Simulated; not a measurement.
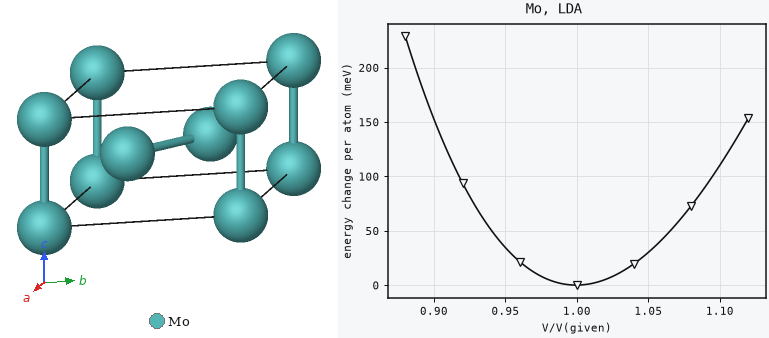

The plot gives the computed energy change per atom against V/V(given) for Mo, space group P6/mmm (No. 191). The conventional cell is drawn beside the plot.

Structure:
```yaml
crystal:
  lattice:
    - [4.59398, 0.00000, 0.00000]
    - [-2.29699, 3.97850, 0.00000]
    - [0.00000, 0.00000, 2.51861]
  atoms:
    - { symbol: Mo, position: [0.00000, 0.00000, 0.00000] }
    - { symbol: Mo, position: [0.33333, 0.66667, 0.50000] }
    - { symbol: Mo, position: [0.66667, 0.33333, 0.50000] }
```

Computed with an electronic-structure code: plane-wave DFT, scalar-relativistic PAW made under PBE with cores redone for the functional, no dispersion; the given relaxed cell is scaled uniformly, energy at zero smearing counts from the unscaled cell, pressure at the given Fermi-Dirac smearing is positive in compression. Level: LDA, no spin polarisation.

- wave cutoff: 420 eV
- smearing width: 0.1 eV
- k mesh: 9×9×14

V(given) is 15.34 Å³/atom.

This calculation gives: equilibrium volume 15.34 Å³/atom and bulk modulus 269 GPa.

Now the level changes from LDA to RPBE, each curve being scaled from that level's own relaxed cell. How do these quantities change?

The equilibrium volume rises from 15.34 to 16.35 Å³/atom (+6.6 %) and the bulk modulus falls from 269 to 227 GPa (−16 %). As usual, the local density approximation binds more tightly than this gradient-corrected functional.

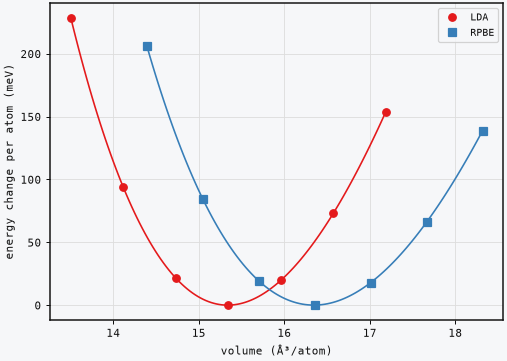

The two results together.

V0 and the bulk modulus come from third-order Birch–Murnaghan fits.

Time and hardware: 14 timed runs behind this (inputs of 3 atoms) took 1.3 to 3.5 s of wall time each (median 2.2 s), on 2 threads of Arm Neoverse V2 (where recorded). Launch command of the longest: `dft run input.yaml --threads 2 --pin off --max-ram 5120MiB --backend cpu --events-out ev --progress --plain --runs-dir out`. Some hosts were shared, and the program was a development build.
